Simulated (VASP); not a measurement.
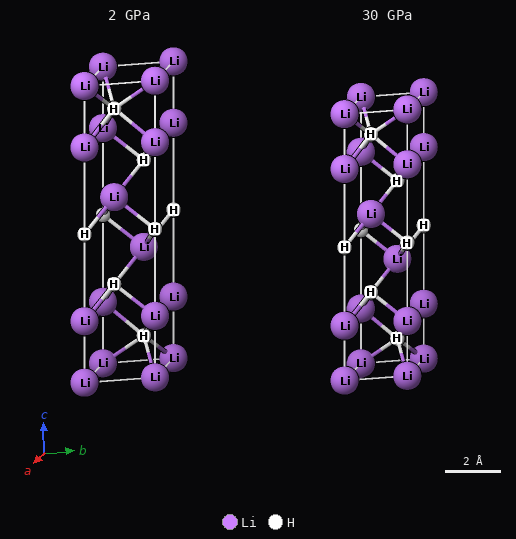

Crystalline LiH (a generated structure, set up in P-3m1), relaxed (cell and atoms) at several target pressures. The picture shows the first and the last member. Style: ball-and-stick. Shown: the cell of the calculation, slightly off an axis.

Computed with VASP 6.6.1: LDA, VASP PAW LDA potentials, recommended. (plane-wave cutoff 600 eV; k-point mesh 8 × 8 × 3; occupations fermi-dirac; smearing width 0.05 eV; no spin polarisation)

| pressure (GPa) | volume (Å³/atom) | a (Å) | c (Å) |
| --- | --- | --- | --- |
| 2 | 7.152 | 2.696 | 11.364 |
| 5 | ? | ? | ? |
| 10 | 6.237 | 2.572 | 10.882 |
| 20 | 5.551 | 2.472 | 10.488 |
| 30 | 5.089 | 2.400 | 10.205 |

**Fill in the missing row.**

A parabola through three neighbouring rows (2, 10, 20) gives, with Lagrange weights, (0.5208)(7.152) + (0.5625)(6.237) + (−0.0833)(5.551) = 6.771 Å³/atom. The calculation gives 6.746 Å³/atom (a = 2.643 Å, c = 11.147 Å). The estimate is 0.025 Å³/atom too high. From the first member to the last: Li–Li 2.696 → 2.400 Å, Li–Li 2.711 → 2.432 Å, Li–Li 2.354 → 2.102 Å.

The whole series:

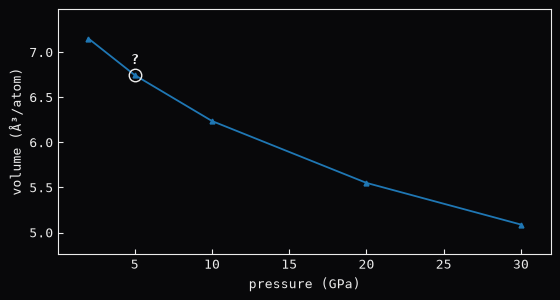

Timing: 5 timed runs behind this (LDA cell relaxation; inputs of 10 atoms) took 3.5 to 6.7 min of wall time each (median 4.7 min), on one MPI rank of Intel Xeon Platinum 8488C (Sapphire Rapids). Launch command: `mpirun -np 1 vasp_std > vasp.out`. The hosts were shared with other jobs.
